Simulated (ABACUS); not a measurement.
## A series of single points on ZrO

System: ZrO (2 atoms in the cell).
Method: Kohn-Sham DFT of a periodic cell, PBE, PseudoDojo NC SR 0.4.1 PBE standard, no spin polarisation (ABACUS 3.10.1).

The 7 runs differ only in the geometry, by an even scaling of the cell at fixed fractional positions. The structure was built on a prototype by a generator; it need not be a known phase.

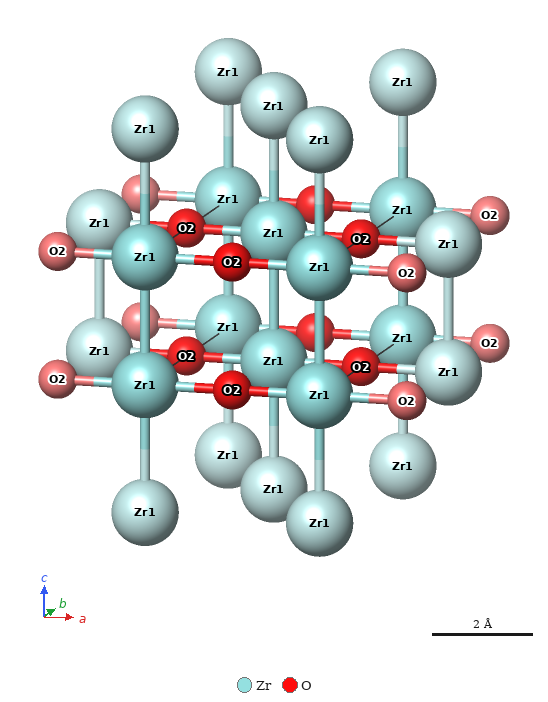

Figure 1. The structure of run 4 (ball-and-stick view of the cell 2 times as large as that of the calculation, set on its symmetry axes, seen slightly off an axis; neighbours outside the cell are drawn fainter; atoms are numbered from 1 in the order of the input). An atom can appear more than once, as a periodic image.

## The input of run 4
```
INPUT_PARAMETERS
suffix              ZrO
calculation         scf
basis_type          pw
pseudo_dir          ./
symmetry            1
dft_functional      pbe
ecutwfc             84
pseudo_rcut         7
nspin               1
nbands              13
ks_solver           dav
smearing_method     fd
smearing_sigma      0.00367493
scf_thr             1e-08
scf_nmax            100
mixing_type         broyden
mixing_beta         0.7
cal_force           1
cal_stress          1
kpar                4
```

## File STRU of run 4
```
ATOMIC_SPECIES
Zr 91.2240 Zr.upf
O 15.9990 O.upf

LATTICE_CONSTANT
1.8897261246

LATTICE_VECTORS
1.8266398600 -2.9188492700 0.0000000000
1.8266398600 2.9188492700 0.0000000000
0.0000000000 0.0000000000 2.6199383700

ATOMIC_POSITIONS
Direct

Zr
0.0
1
0.0000000000 0.0000000000 0.0000000000 1 1 1

O
0.0
1
0.5000000000 0.5000000000 0.0000000000 1 1 1
```

## File KPT of run 4
```
K_POINTS
0
Gamma
9 9 10 0 0 0
```

Command:
```bash
OMP_NUM_THREADS=1 mpirun -np 4 abacus > log
```

Lattice vectors (Å) and fractional positions of run 4:
```
   1.826640   -2.918849    0.000000
   1.826640    2.918849    0.000000
   0.000000    0.000000    2.619938
Zr  0.000000  0.000000  0.000000
O   0.500000  0.500000  0.000000
```

Run 2 differs from it as follows:
```diff
-1.8266398600 -2.9188492700 0.0000000000
-1.8266398600 2.9188492700 0.0000000000
-0.0000000000 0.0000000000 2.6199383700
+1.8019525113 -2.8794005251 0.0000000000
+1.8019525113 2.8794005251 0.0000000000
+0.0000000000 0.0000000000 2.5845294568
```

## Results, with one run withheld

| run | volume per atom (Å³) | free energy per atom, from the lowest run given (meV) | pressure (GPa) |
| --- | --- | --- | --- |
| 1 | 13.131 | 655.95 | 84.45 |
| 2 | 13.410 | ? | ? |
| 3 | 13.689 | 389.89 | 68.59 |
| 4 | 13.969 | 276.27 | 61.76 |
| 5 | 14.248 | 174.04 | 55.53 |
| 6 | 14.527 | 82.22 | 49.80 |
| 7 | 14.807 | 0.00 | 44.52 |

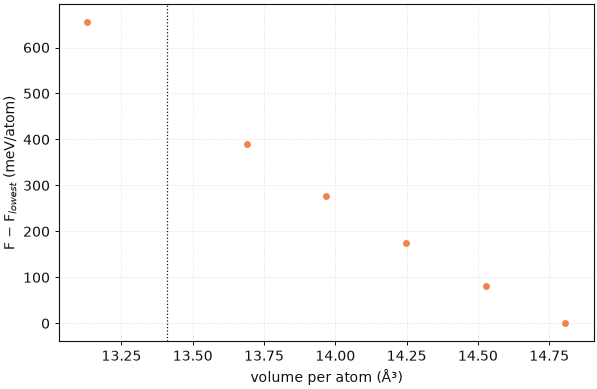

Figure 2. Free energy per atom of the runs given; the dotted line marks run 2.

Estimate the energy of run 2 from the others.

A cubic polynomial in V^(−2/3) (the Birch–Murnaghan form), fitted to the 6 runs given, misses them by at most 0.17 meV per atom. With x = V^(−2/3) − 0.17180 Å⁻², it reads F = 247.89 + 45975 x + 7.4059e+05 x² + 1.0864e+06 x³ (meV per atom). At run 2 it gives 516.09 meV per atom, and the run itself gives 516.02. The slope of the fit gives a pressure −dF/dV of 76.23 GPa there, and the run prints 76.15 GPa. The two needn't agree exactly: the fit is approximate, and the printed stress is taken on a finite basis. The fit has no minimum inside this range.

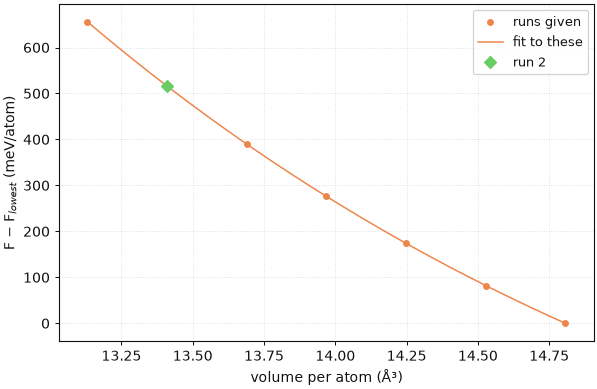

Figure 3. The fit and the withheld run.

## Some lines of the output (run 2)
```
[...]
                             Volume (A^3) = 26.8199
 E_Fermi        1.1047071831         15.0303123120
 E_Fermi        1.1045489889         15.0281599690
 E_Fermi        1.1177831202         15.2082195626
 E_Fermi        1.1140139372         15.1569371968
 E_Fermi        1.1120123373         15.1297040339
 E_Fermi        1.1126399356         15.1382429470
 E_Fermi        1.1128638048         15.1412888439
 E_KS(sigma->0) -134.2192185928      -1826.1461539692
 E_Fermi        1.1128547692         15.1411659075
 final etot is -1826.150322 eV
 EFERMI = 15.141165908 eV
 TOTAL-PRESSURE: 761.480762 KBAR
 !FINAL_ETOT_IS -1826.1503220407814752 eV
```

Timing: 7 timed runs behind this (PBE equation of state; inputs of 2 atoms) took 16 to 19 s of wall time each (median 18 s), on 4 MPI ranks of Intel Xeon Platinum 8375C (Ice Lake). The hosts were shared, so the times are rough.
